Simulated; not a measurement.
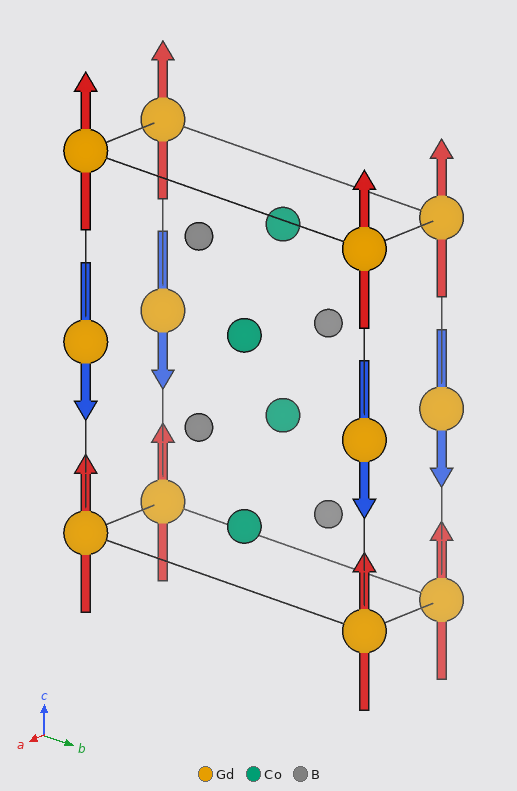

Shown here is a spheres-only view of the crystal, taken slightly off an axis. Thin lines show the cell (the run's own, in a reduced setting), with boundary atoms drawn in all their periodic places. Arrows are the site magnetic moments above 0.25 μB (those induced on non-metal atoms are left out); longer means larger, and red and blue are up and down (without spin-orbit coupling the axis itself is arbitrary).

This is the state reached for GdCo2B2. The calculation used DFT PBE, scalar-relativistic, plane waves, PAW, with E_cut = 420 eV, k-points about 0.21 Å⁻¹ apart, Gaussian smearing of 0.05 eV, collinear spins.

What do the arrows say about the order?

Answer. Antiferromagnetic (within this cell). Site moments: 1 Gd +6.9 μB and 1 Gd −6.9 μB. The net spin moment of the whole cell is 0.0 μB.

The model was built from a structure type known for this compound. Earlier steps of the study may have refined or changed the cell and positions. A calculation with the program used it as input.

Time and hardware: the PBE single point behind this (10 atoms in its input) took 2.7 min on 4 threads of Arm Neoverse V2, with a peak memory of 2.8 GiB. Command: `dft run input.yaml --threads 4 --pin off --max-ram 8192MiB --backend cpu --events-out ev --progress --plain --runs-dir out`. The host was shared, and the program was a development build.
